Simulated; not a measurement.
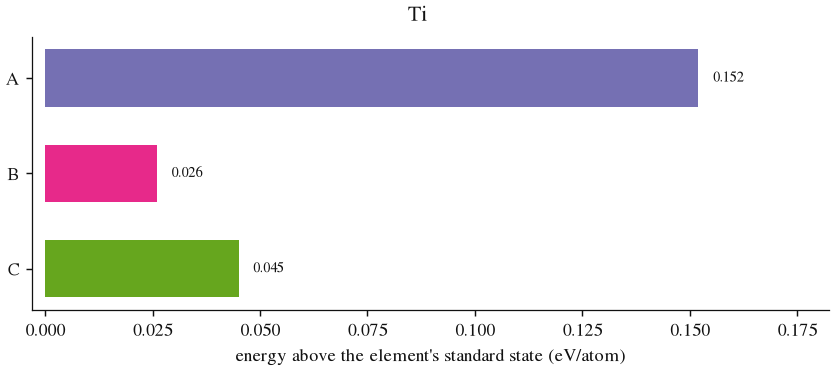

The plot gives the computed energy above the element's standard state of each starting structure type for Ti. The labels are replaced by letters. In alphabetical order the cases are: black phosphorus type; dhcp; samarium (9R).

How it was computed, with an electronic-structure code: a formula put on the sites of a structure type, uncorrected energy per atom over the elements' standard states (H N O F Cl as gases), plane-wave PAW DFT, cell and atoms relaxed at 0 K and 0 GPa, spin start parallel or as listed, metals to 4 meV/atom. Level: PBEsol, no spin polarisation.

wave cutoff 420 eV.

The names give the starting types; a cell can relax into another structure.

Which letter stands for which starting structure type?

A: black phosphorus type (0.152 eV/atom); B: samarium (9R) (0.026 eV/atom); C: dhcp (0.045 eV/atom).

Time and hardware: 3 timed runs behind this (PBEsol cell relaxation; inputs of 2 to 4 atoms) took 38 s to 4.3 min of wall time each, on one thread (processor not recorded). The program was a development build.
